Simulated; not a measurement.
# MnSi (Pm-3m): settings compared, part 2 of 2

The steps go on from the part before.

### 3 Band structure, HSE03, collinear spin, ferromagnetic start

input reads:

```
crystal:
  lattice:
    - [3.07218072, 0.0, 0.0]
    - [0.0, 3.07218072, 0.0]
    - [0.0, 0.0, 3.07218072]
  atoms:
    - { symbol: Mn, position: [0.0, 0.0, 0.0], spin: 4.0 }
    - { symbol: Si, position: [0.5, 0.5, 0.5] }
hamiltonian:
  xc: { exchange: pbe, correlation: pbe, exx: { coeff: 0.25, omega: 0.3 } }
  pseudopotentials: { kind: paw }
magnetization:
  spin_polarized: true
kpoints:
  mp_grid: { grid: [5, 5, 5] }
  band_path:
    path:
      - [[0.0, 0.0, 0.0], [0.0, 0.5, 0.0], [0.5, 0.5, 0.0], [0.0, 0.0, 0.0], [0.5, 0.5, 0.5], [0.0, 0.5, 0.0]]
      - [[0.5, 0.5, 0.0], [0.5, 0.5, 0.5]]
    npoints: 4
scf:
  occupations: { method: fermi_dirac, width: 0.05 }
  n_extra_bands: 6
output:
  forces: true
  stress: true
  eigenvalues: true
  fatbands: false
```

Potentials or basis: built-in PAW.

It took 39 s on 1 × NVIDIA H100 80GB HBM3 with 2 threads of AMD EPYC 7R13 (Zen 3), shared host; peak memory 1.8 GiB.

Results (log left out):

```
Free energy            : -4533.8453 eV
Pressure               : 4.6 GPa
Band gap on the k mesh : none (metal or under the smearing width)
Net moment             : 3.86 μB per cell
Absolute moment        : 4.25 μB per cell
Site moments           : Mn +3.93; Si -0.11 μB
```

Levels at the corners of the path, in eV from the Fermi level:
Spin up:
```tsv
point	band 7	band 8	band 9	band 10	band 11	band 12	band 13	band 14	band 15	band 16
Γ	-6.29	-4.51	-4.51	-4.51	1.91	1.91	1.91	6.64	6.64	7.93
X	-5.92	-5.36	-5.36	-4.42	-3.59	5.88	5.88	6.61	8.29	8.29
M	-5.14	-5.14	-5.05	-5.05	-4.16	-1.80	0.29	6.02	11.63	12.25
Γ	-6.29	-4.51	-4.51	-4.51	1.91	1.91	1.91	6.64	6.64	7.93
R	-7.21	-4.12	-4.12	-3.94	0.98	0.98	0.98	1.42	1.42	1.42
X	-5.92	-5.36	-5.36	-4.42	-3.59	5.88	5.88	6.61	8.29	8.29
M	-5.14	-5.14	-5.05	-5.05	-4.16	-1.80	0.29	6.02	11.63	12.25
R	-7.21	-4.12	-4.12	-3.94	0.98	0.98	0.98	1.42	1.42	1.42
```
Spin down:
```
point  band 5  band 6  band 7  band 8  band 9  band 10  band 11  band 12
    Γ  -13.83   -1.13   -1.13    1.97    1.97     1.97     2.59     2.59
    X  -10.65   -8.11    0.04    0.04    0.28     2.84     3.59     6.14
    M   -8.52   -5.18   -5.18   -2.06    1.38     1.38     3.58     4.08
    Γ  -13.83   -1.13   -1.13    1.97    1.97     1.97     2.59     2.59
    R   -4.73   -4.73   -4.73   -4.17    1.58     1.58     1.58     3.64
    X  -10.65   -8.11    0.04    0.04    0.28     2.84     3.59     6.14
    M   -8.52   -5.18   -5.18   -2.06    1.38     1.38     3.58     4.08
    R   -4.73   -4.73   -4.73   -4.17    1.58     1.58     1.58     3.64
```

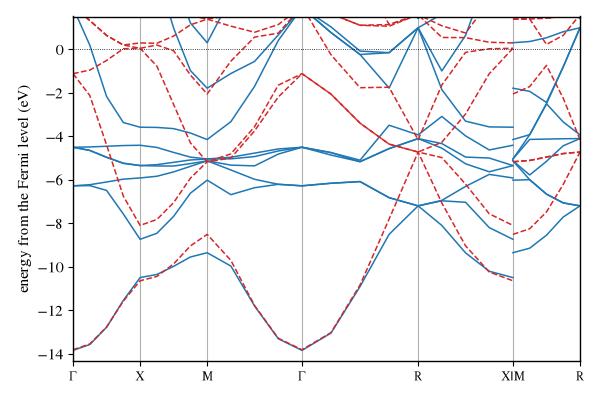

Bands along the path; spin up solid blue, spin down dashed red. Deeper bands lie below the picture.

Caveat: the k mesh is coarse (spacing up to 0.41 Å⁻¹), so the values aren't converged, least of all with exact exchange; the magnetic or orbital state may not be the lowest; the PAW data sets come from PBE, with cores solved anew for the run's functional, which leaves a small shift of forces and pressure; the thresholds are loose for stress.

### 4 Band structure, HSEsol, collinear spin, ferromagnetic start

input, as its differences from that of step 3:

```diff
@@ -9,3 +9,6 @@
 hamiltonian:
-  xc: { exchange: pbe, correlation: pbe, exx: { coeff: 0.25, omega: 0.3 } }
+  xc:
+    exchange: hjs_pbesol
+    correlation: pbesol
+    exx: { coeff: 0.25, omega: 0.207 }
   pseudopotentials: { kind: paw }
```

Run time: 64 s. Hardware: 1 × NVIDIA H100 80GB HBM3 with 2 threads of AMD EPYC 7R13 (Zen 3), shared host; peak memory 1.7 GiB.

Results (log left out):

```
Free energy            : -4502.3408 eV
Pressure               : 1.4 GPa
Band gap on the k mesh : none (metal or under the smearing width)
Net moment             : 3.87 μB per cell
Absolute moment        : 4.23 μB per cell
Site moments           : Mn +3.93; Si -0.10 μB
```

Levels at the corners of the path, in eV from the Fermi level:
Spin up:
```tsv
point	band 9	band 10	band 11	band 12	band 13	band 14
Γ	-4.65	-4.65	1.96	1.96	1.96	6.74
X	-5.51	-4.56	-3.72	6.04	6.04	6.72
M	-5.20	-5.20	-4.29	-1.87	0.35	6.17
Γ	-4.65	-4.65	1.96	1.96	1.96	6.74
R	-4.24	-4.05	0.99	0.99	0.99	1.47
X	-5.51	-4.56	-3.72	6.04	6.04	6.72
M	-5.20	-5.20	-4.29	-1.87	0.35	6.17
R	-4.24	-4.05	0.99	0.99	0.99	1.47
```
Spin down:
```csv
point,band 6,band 7,band 8,band 9,band 10,band 11
Γ,-1.19,-1.19,2.09,2.09,2.09,2.71
X,-8.28,0.09,0.09,0.36,2.96,3.72
M,-5.27,-5.27,-2.17,1.48,1.48,3.71
Γ,-1.19,-1.19,2.09,2.09,2.09,2.71
R,-4.82,-4.82,-4.21,1.67,1.67,1.67
X,-8.28,0.09,0.09,0.36,2.96,3.72
M,-5.27,-5.27,-2.17,1.48,1.48,3.71
R,-4.82,-4.82,-4.21,1.67,1.67,1.67
```

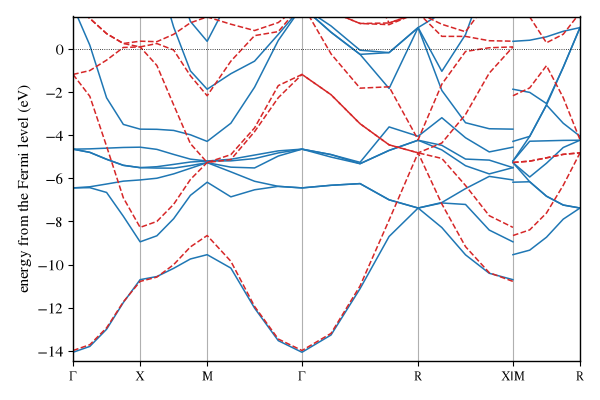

Bands along the path; spin up solid blue, spin down dashed red. Deeper bands lie below the picture.

Caveat: the k mesh is coarse (spacing up to 0.41 Å⁻¹), so the values aren't converged, least of all with exact exchange; the magnetic or orbital state may not be the lowest; the PAW data sets come from PBE, with cores solved anew for the run's functional, which leaves a small shift of forces and pressure; the thresholds are loose for stress.

### 5 Overview

```csv
level,gap on the mesh (eV),pressure (GPa),moment (μB)
HSE06,none,4.8,3.88
HSE03,none,4.6,3.86
HSEsol,none,1.4,3.87
```

Alike in all rows: task band structure; potentials or basis built-in PAW; spin collinear, ferromagnetic start; cell as given; k mesh 5 × 5 × 5; cutoff (eV) 420; smearing fermi-dirac 0.05 eV; the mesh is coarse, so values aren't converged.

Caveats: all runs use coarse meshes; the magnetic or orbital state may not be the lowest; the PAW data sets come from PBE, with cores solved anew for the run's functional, which leaves a small shift of forces and pressure; the thresholds are loose for stress.

Total energies depend on the potentials used, so only differences within one code and one set of settings carry meaning.
